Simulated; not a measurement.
## MgF₂: single-point calculation (part 1 of 2)

- system: MgF₂ (P4₂/mnm, 6 atoms in the cell)
- method: DFT, r2SCAN, paw_fr, spin-orbit coupling

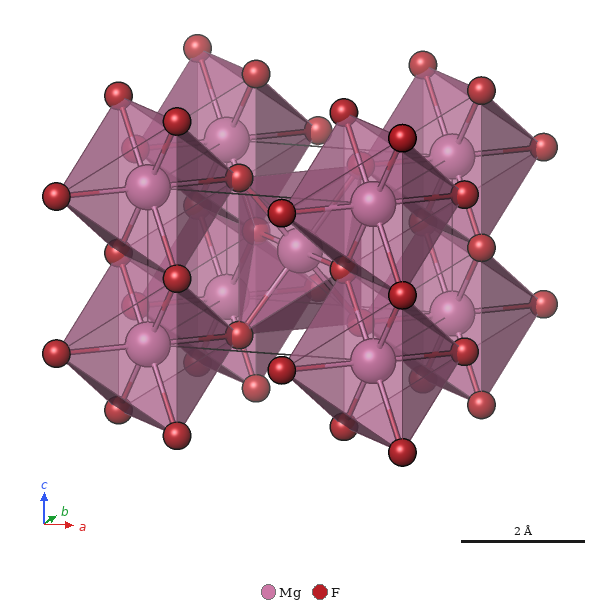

The structure (polyhedral view of the cell of the calculation, seen slightly off an axis; polyhedra are completed across the faces of the cell). An atom can appear more than once, as a periodic image.

Summary

- outcome: converged
- space group (tolerance 0.01 Å): P4₂/mnm (136)
- electrons treated: 48
- free energy: −7095.7705 eV
- Fermi energy: 14.141 eV
- gap on the k-point mesh: 12.12 eV
- net moment of the cell: 0.00 μB
- integrated absolute moment: 0.00 μB
- pressure: 141.82 GPa
- largest force (length of the vector): 0.010 eV/Å
- hardware: 2 threads of Arm Neoverse V1, 24 GiB of memory available, shared host
- wall time: 69 s (CPU time 2.3 min)
- peak memory: 0.64 GiB

Remarks

Settings noted for this run: hamiltonian.pseudopotentials = {"kind": "paw_fr"}, magnetization = {"noncollinear": true, "spin_orbit": true}, scf.n_extra_bands = 16, basis.xc_grid = 1. The cell is under a pressure of 142 GPa at this level, so it is not at its volume of zero pressure.

The input
```yaml
crystal:
  lattice:
    - [3.9139689652, 0.0, 0.0]
    - [0.0, 3.9139689652, 0.0]
    - [0.0, 0.0, 2.6338395815]
  atoms:
    - { symbol: Mg, position: [0.0, 0.0, 0.0] }
    - { symbol: Mg, position: [0.5, 0.5, 0.5] }
    - { symbol: F, position: [0.300038935, 0.300038935, 0.0] }
    - { symbol: F, position: [0.699961065, 0.699961065, 0.0] }
    - { symbol: F, position: [0.800038935, 0.199961065, 0.5] }
    - { symbol: F, position: [0.199961065, 0.800038935, 0.5] }
kpoints:
  mp_grid: { grid: [7, 7, 10] }
  band_path:
    path:
      - [0.0, 0.0, 0.0]
      - [0.0, 0.5, 0.0]
      - [0.5, 0.5, 0.0]
      - [0.0, 0.0, 0.0]
      - [0.0, 0.0, 0.5]
      - [0.0, 0.5, 0.5]
      - [0.5, 0.5, 0.5]
      - [0.0, 0.0, 0.5]
      - [0.0, 0.5, 0.0]
    npoints: 8
scf:
  occupations: { method: fermi_dirac, width: 0.1 }
  n_extra_bands: 16
hamiltonian:
  xc: r2scan
  pseudopotentials: { kind: paw_fr }
output:
  forces: true
  stress: true
  eigenvalues: true
  populations: true
  write_density: true
  write_potential: true
  elf: true
  volumetric_format: npy
magnetization:
  noncollinear: true
  spin_orbit: true
basis:
  xc_grid: 1
```

Run as:
```bash
dft run input.yaml --threads 2 --pin off --max-ram 5120MiB --backend cpu --events-out ev --progress --plain --runs-dir out
```

The program's output
```
scf.n_extra_bands = 16 over 48 filled bands (N_el = 48.0): the run solves 64 bands
Engine: dft, aarch64-unknown-linux-gnu
Pseudopotentials: kind: paw_fr
Pseudopotential: Mg, paw_fr, valence charge 10, recommended cutoff 500 eV (meta_gga), Mg.paw#standard-fr
Pseudopotential: F, paw_fr, valence charge 7, recommended cutoff 500 eV (meta_gga), F.paw#standard-fr
Functional definition: r2SCAN
  parameter k0 = 0.174
  parameter k1 = 0.065
  parameter a1 = 4.9479
  exchange = r2scan_x(k0 = k0, k1 = k1, a1 = a1)
  correlation = r2scan_c
non-collinear run that drives no moment, with spin-orbit: no starting moment large enough to seed its density (crystal.atoms[].spin), no starting occupations that ask for one, no magnetisation constraint and no magnetic field, so the semilocal B_xc is pinned to zero
Crystal: 6 atoms, lattice volume = 40.348 Å³
Basis set: ecut = 500 eV, 1009 PW (Γ)
Bands: 64, of which v1, the nominal top of the filled ones, is band 48 counted from 1 (47 counted from 0)
Symmetry: 16 space group operations + 16 with time reversal
Magnetic group: BNS 136.496 (UNI 1156), of the structure as read, at distance tolerance 3.4e-5 Å
k-points: 60 of 490
Projection manifold: j_resolved (fully-relativistic pseudo-atomic orbitals)
Non-local potential: Mg, projectors of the file, l = 0: 3, l = 1: 4, l = 2: 2
Non-local potential: F, projectors of the file, l = 0: 2, l = 1: 4, l = 2: 2
PAW form: soft (Blöchl's): semilocal exchange-correlation on the pseudo side does not see the compensation charge
PAW frozen core: Mg, regenerated for the run's functional (the file was generated under x = pbe(κ = 0.804, μ = 0.2195149727645171), c = pbe(β = 0.06672455060314922))
PAW frozen core: F, regenerated for the run's functional (the file was generated under x = pbe(κ = 0.804, μ = 0.2195149727645171), c = pbe(β = 0.06672455060314922))
PAW one-centre angular grid: Mg, 302 points (default); XC on 397 of its mesh's 2593 points in the sphere
PAW one-centre angular grid: F, 302 points (default); XC on 160 Gauss nodes
Initial density: superposition of atomic densities (chi_scale 0.1, normalization cell, long waves kept (reshape's long-wave potential 0.00 eV rms))
Initial wavefunctions: pseudopotential atomic-orbital guess
Functional: x = r2scan, c = r2scan; τ floored in thin density (d = 2e-4 eV/Å³)
SCF iter   1: F=—  HF=-7096.642972 eV  |F-HF|=—  |Δ(HF+E_count)|=         —  Δρ=1.29e-1  dr2=4.67e0  dr2_τ=9.79e-2  dr2_m=0.00e0 (ungated)  ethr=3.10e-3  |M|=0.00e0 ∫|m|=0.00e0 μB  |m|>n=0.0e0 m-floor=0.0e0 τ_xc=0.0e0  β_m=0.30  ⟨swp⟩=8.6  Hψ=10576  notcnv=0  defer=226
preconditioner: auto → none  [insulator: Δε(μ)=11.749 eV  Ē_g=27.655 eV  σ=0.100 eV  W_gap=1.00  n_scr=10 (ndim 8)  ℏωp=33.1 eV  f_vac=0.000  D(μ)=0.00/eV (n_scr^D=0)  ε∞_Penn≈2.4]
SCF iter   2: F=—  HF=-7095.924104 eV  |F-HF|=—  |Δ(HF+E_count)|=   7.19e-1  Δρ=7.89e-2  dr2=1.81e0  dr2_τ=1.23e-2  dr2_m=0.00e0 (ungated)  ethr=3.10e-3  |M|=0.00e0 ∫|m|=0.00e0 μB  |m|>n=0.0e0 m-floor=0.0e0 τ_xc=0.0e0  β_m=0.52  ⟨swp⟩=2.2  Hψ=3742  notcnv=0  defer=590
SCF iter   3: F=—  HF=-7095.743622 eV  |F-HF|=—  |Δ(HF+E_count)|=   1.80e-1  Δρ=7.91e-3  dr2=9.03e-3  dr2_τ=6.36e-4  dr2_m=0.00e0 (ungated)  ethr=3.10e-3  |M|=0.00e0 ∫|m|=0.00e0 μB  |m|>n=0.0e0 m-floor=0.0e0 τ_xc=0.0e0  β_m=0.70  ⟨swp⟩=3.8  Hψ=3539  notcnv=0  defer=590
SCF iter   4: F=—  HF=-7095.770161 eV  |F-HF|=—  |Δ(HF+E_count)|=   2.65e-2  Δρ=1.64e-3  dr2=3.18e-4  dr2_τ=1.70e-5  dr2_m=0.00e0 (ungated)  ethr=1.88e-5  |M|=0.00e0 ∫|m|=0.00e0 μB  |m|>n=0.0e0 m-floor=0.0e0 τ_xc=0.0e0  β_m=0.72  ⟨swp⟩=2.1  Hψ=3777  notcnv=0  defer=590
SCF iter   5: F=—  HF=-7095.770480 eV  |F-HF|=—  |Δ(HF+E_count)|=   3.18e-4  Δρ=4.02e-4  dr2=4.20e-5  dr2_τ=1.08e-6  dr2_m=0.00e0 (ungated)  ethr=6.63e-7  |M|=0.00e0 ∫|m|=0.00e0 μB  |m|>n=0.0e0 m-floor=0.0e0 τ_xc=0.0e0  β_m=0.72  ⟨swp⟩=2.0  Hψ=2934  notcnv=0  defer=590
SCF iter   6: F=—  HF=-7095.770487 eV  |F-HF|=—  |Δ(HF+E_count)|=   7.26e-6  Δρ=2.38e-4  dr2=8.21e-6  dr2_τ=3.23e-7  dr2_m=0.00e0 (ungated)  ethr=8.75e-8  |M|=0.00e0 ∫|m|=0.00e0 μB  |m|>n=0.0e0 m-floor=0.0e0 τ_xc=0.0e0  β_m=0.67  ⟨swp⟩=2.0  Hψ=2592  notcnv=0  defer=590
SCF iter   7: F=—  HF=-7095.770486 eV  |F-HF|=—  |Δ(HF+E_count)|=   1.05e-6  Δρ=9.97e-5  dr2=1.49e-6  dr2_τ=5.43e-8  dr2_m=0.00e0 (ungated)  ethr=1.71e-8  |M|=0.00e0 ∫|m|=0.00e0 μB  |m|>n=0.0e0 m-floor=0.0e0 τ_xc=0.0e0  β_m=0.77  ⟨swp⟩=2.4  Hψ=2312  notcnv=0  defer=590
SCF iter   8: F=-7095.770486 eV  HF=-7095.770486 eV  |F-HF|=3.57e-8  |Δ(HF+E_count)|=   5.64e-8  Δρ=2.27e-5  dr2=7.65e-8  dr2_τ=2.78e-9  dr2_m=0.00e0 (ungated)  ethr=2.08e-10  |M|=0.00e0 ∫|m|=0.00e0 μB  |m|>n=0.0e0 m-floor=0.0e0 τ_xc=0.0e0  ⟨swp⟩=14.9  Hψ=14969  notcnv=0
SCF 1 converged in 8 iterations: F = -7095.770486 eV  dr2 = 7.65e-8
  greatest PAW one-centre occupation: 1.000 electrons in one spin orbital (limit 2), on the Mg atom at site 1 (counted from 0), in its partial waves of l = 0
NSCF: frozen V_eff on 65 k-points
SCF converged after 8 iterations
Magnetization: |M| = 0.0000 μB,  M = (+0.0000, +0.0000, +0.0000) μB
Absolute magnetization: 0.0000 μB (∫|m|)
  site 0: m = (+0.0000, +0.0000, +0.0000) μB, |m| = 0.0000 μB  (R = 0.69 Å)
  site 1: m = (+0.0000, +0.0000, +0.0000) μB, |m| = 0.0000 μB  (R = 0.69 Å)
  site 2: m = (+0.0000, +0.0000, +0.0000) μB, |m| = 0.0000 μB  (R = 0.69 Å)
  site 3: m = (+0.0000, +0.0000, +0.0000) μB, |m| = 0.0000 μB  (R = 0.69 Å)
  site 4: m = (+0.0000, +0.0000, +0.0000) μB, |m| = 0.0000 μB  (R = 0.69 Å)
  site 5: m = (+0.0000, +0.0000, +0.0000) μB, |m| = 0.0000 μB  (R = 0.69 Å)
Free energy (F): -7095.770486 eV
Harris-Foulkes:  -7095.770486 eV  (|F-HF|=3.57e-8)
Internal energy: -7095.770486 eV  (E = F + TS)
E sigma→0 (E₀):  -7095.770486 eV
Fermi energy:    14.140595 eV
--- Per-component energies (eV) ---
  E_band       = -590.391994
  E_kinetic    = 1032.721371
  E_local      = -4420.066808  (includes V_loc(G=0)·N_el)
  E_nonlocal   = 488.200954
  E_hartree    = 1593.816274
  E_xc         = -385.890453
  E_vxc        = -562.275806  (∫ρ·V_xc dr)
  E_paw        = -1403.711076  (= ΣΔE_a)
  E_vpaw       = -354.908890  (= ΣTr[D̂ρ^β])
  E_aug_tail   = 0.004445  (compensation charges beyond the density's cutoff)
  E_vtau       = 38.287784  (kinetic-family band-sum trace: ∫τ·v_τ [+ j·A + Jᵃ·Aᵃ] dr)
  E_ewald      = -4000.665180
  E_core_change = -0.180014  (= ΣΔE_core)
  E_smearing   = -0.000000  (= −TS)
  E_closure    = -0.000000  (closes the sum)
  Σ components = -7095.770486   (vs F -7095.770486, Δ=0.00e0)
--- Forces (eV/Å), atoms counted from 1 ---
  atom   1  Mg     0.00000000    -0.00000000     0.00000000
  atom   2  Mg    -0.00000000     0.00000000     0.00000000
  atom   3  F      0.00678869     0.00678869     0.00000000
  atom   4  F     -0.00678869    -0.00678869     0.00000000
  atom   5  F      0.00678869    -0.00678869     0.00000000
  atom   6  F     -0.00678869     0.00678869     0.00000000
  max |Σ_I F_I| component: 4.34e-18 eV/Å
--- Stress (GPa, compression-positive) ---
      141.816426       0.000000       0.000000
        0.000000     141.816426       0.000000
        0.000000       0.000000     141.832567
  P = ⅓ Tr σ = 141.8218 GPa (1418.218 kbar)
--- Band table (eV; the first three rows and the last of 60) ---
  k-point 0: bands = ["-63.5998", "-63.5998", "-63.5855", "-63.5855", "-29.1032", "-29.1032", "-28.9370", "-28.9370", "-28.8691", "-28.8691", "-28.6882", "-28.6882", "-28.6665", "-28.6665", "-28.6192", "-28.6192", "-16.3782", "-16.3782", "-13.9836", "-13.9836", "-13.9355", "-13.9355", "-13.9252", "-13.9252", "1.7766", "1.7766", "2.7258", "2.7258", "4.6330", "4.6330", "4.6647", "4.6647", "4.9045", "4.9045", "4.9227", "4.9227", "5.8992", "5.8992", "5.8999", "5.8999", "7.1778", "7.1778", "7.6657", "7.6657", "7.7110", "7.7110", "7.9892", "7.9892", "20.1093", "20.1093", "24.7479", "24.7479", "24.9481", "24.9481", "24.9584", "24.9584", "28.0141", "28.0141", "29.8616", "29.8616", "33.8748", "33.8748", "35.1918", "35.1918"]
```
